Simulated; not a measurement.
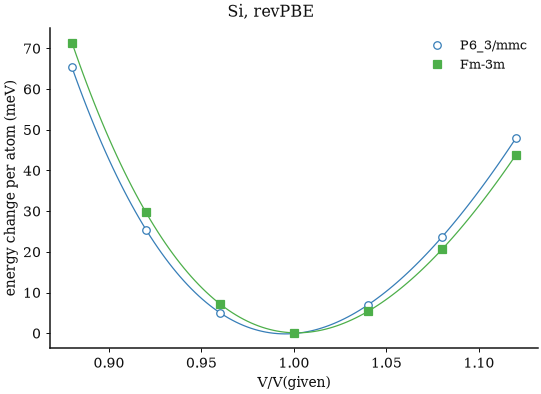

Plotted: energy change per atom against V/V(given), with one curve for each structure, for Si. Each energy curve has its own zero, so the curves don't rank the structures.

Method: plane-wave DFT, scalar-relativistic PAW made under PBE with cores redone for the functional, no dispersion; the given relaxed cell is scaled uniformly, energy at zero smearing counts from the unscaled cell, pressure at the given Fermi-Dirac smearing is positive in compression. Level: revPBE, no spin polarisation.

- wave cutoff: 420 eV
- smearing width: 0.1 eV

Settings that differ: P6_3/mmc: k mesh 15×15×8; Fm-3m: k mesh 16×16×16; V(given) differs: P6_3/mmc 14.52 Å³/atom, Fm-3m 14.57 Å³/atom.

Give the values behind the plot as a table.

P6_3/mmc:
```tsv
V/V(given)	energy change per atom (meV)
0.88	65.34
0.92	25.38
0.96	5.07
1.00	0.00
1.04	6.95
1.08	23.56
1.12	47.99
```

Fm-3m:
```tsv
V/V(given)	energy change per atom (meV)
0.88	71.34
0.92	29.83
0.96	7.14
1.00	0.00
1.04	5.40
1.08	20.72
1.12	43.76
```

Run times: 14 timed runs behind this (revPBE equation of state) took 0.72 to 1.8 s of wall time each (median 1.1 s), on 2 threads of Arm Neoverse V2 or Intel Xeon Platinum 8488C (Sapphire Rapids). The hosts were shared with other jobs. The program was a development build.
